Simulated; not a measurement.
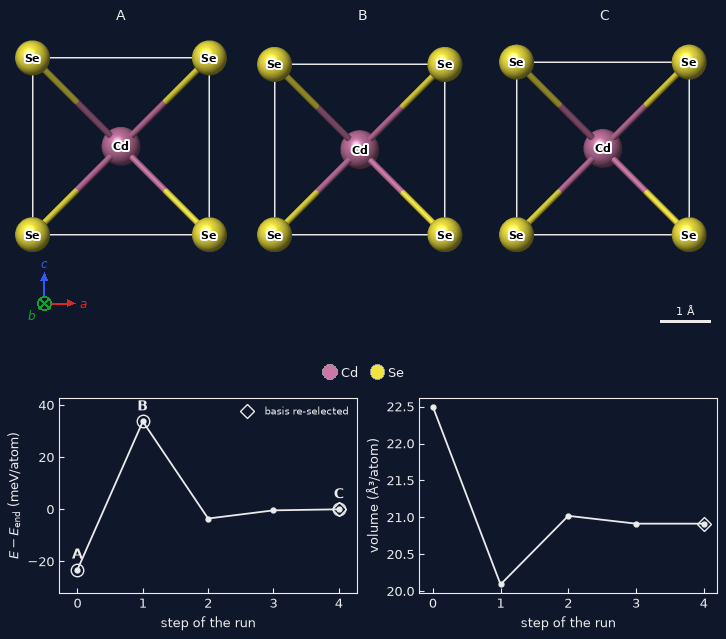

Frames of a relaxation of a crystal of CdSe (a generated structure, set up in Pm-3m), marked on the history of the run. Style: ball-and-stick. Shown: the cell of the calculation, along the b axis.

The run lets cell and atoms move.

All numbers below come from Kohn-Sham DFT of a periodic cell, PBE, built-in PAW.

Input file:
```yaml
crystal:
  lattice:
    - [3.55686, 0.0, 0.0]
    - [0.0, 3.55686, 0.0]
    - [0.0, 0.0, 3.55686]
  atoms:
    - { symbol: Cd, position: [0.5, 0.5, 0.5] }
    - { symbol: Se, position: [0.0, 0.0, 0.0] }
hamiltonian:
  xc: pbe
  pseudopotentials: { kind: paw }
kpoints:
  mp_grid: { grid: [8, 8, 8] }
scf:
  occupations: { method: fermi_dirac, width: 0.05 }
output:
  forces: true
  stress: true
  eigenvalues: true
  write_density: true
  write_potential: true
  elf: true
  volumetric_format: npy
relax:
  f_tol: 0.01
  max_steps: 40
  cell: { stress_tol: 0.05, p_target: 5.0 }
```

Launched with:
```bash
dft run input.yaml --threads 2 --pin off --max-ram 5632MiB --backend cpu --events-out ev --progress --plain --runs-dir out
```

What happens along the run?

After 3 accepted moves (4 points after the start) the energy has risen by 23.1 meV per atom. With the target pressure of 5 GPa, the enthalpy E + pV changes by −26.3 meV per atom. All forces vanish by symmetry, so only the cell relaxes. Pressure: 0.02 GPa at the start and 4.99 GPa at the end. The SCF was repeated once at an unchanged geometry on a basis and grid sized afresh for the cell, which shifted the energy by 0.4 meV per atom at most. No atom moves by more than 0.005 Å relative to the cell. The drawn cell changes as follows: a = b = c 3.557 → 3.471 Å (−2.4 %); the volume changes by −7.0 %. Near-neighbour distances that change, for instance: Cd–Se 3.080 → 3.006 Å. The space group stays Pm-3m (No. 221). Cost: 5.8 s on 2 threads of Arm Neoverse V1 (shared host), peak memory 0.34 GiB. Energy changes below include the shifts from bases selected anew. From step 0 to 1: volume −10.7 %, energy +56.9 meV per atom. From step 1 to 4: volume +4.1 %, energy −33.7 meV per atom.
